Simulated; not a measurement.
KBiS₂ (R-3m, No. 166): the geometry relaxed at fixed volume with the program, DFT PBEsol, scalar-relativistic, plane waves, PAW.

```
K Bi S
1.0
     4.03771    0.00000    0.00000
    -2.01885    3.49676    0.00000
     0.00000    0.00000   21.67641
K Bi S
3 3 6
Direct
  0.66667 0.33333 0.83333
  0.33333 0.66667 0.16667
  0.00000 0.00000 0.50000
  0.00000 0.00000 0.00000
  0.66667 0.33333 0.33333
  0.33333 0.66667 0.66667
  0.33333 0.66667 0.92752
  0.00000 0.00000 0.73914
  0.00000 0.00000 0.26086
  0.66667 0.33333 0.07248
  0.66667 0.33333 0.59419
  0.33333 0.66667 0.40581
```

Q: What will a dark-field STEM-like image along [100] show? The image is simulated as a sum over atoms of Z^1.8, blurred by a 1.15 Å probe (no channelling). The probe carries 15 % of its weight in a tail 2.5 times as wide.

A: The columns repeat on an oblique net of 3.50 × 7.32 Å with an angle of 99° (plane group p2). The brightest columns hold 1 Bi per repeat. The K and S columns make no clear peak of their own: they are too faint or too near a brighter column. The shortest distance between visible columns is 3.50 Å in projection (between Bi columns). Along the beam the structure repeats every 4.04 Å (by the cell; the image doesn't show it).

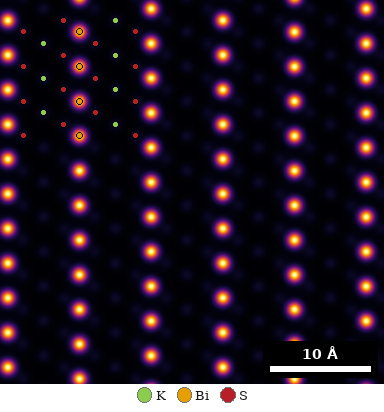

The simulated image, with the columns of the model marked in one corner.

Timing: the PBEsol fixed-volume relaxation behind this (4 atoms in its input) took 30 s on 4 threads of Arm Neoverse N1. The command was `dft run input.yaml --threads 4 --pin off --max-ram 4096MiB --backend cpu --events-out ev --progress --plain --runs-dir out`. The host was shared with other jobs. The program was a development build.
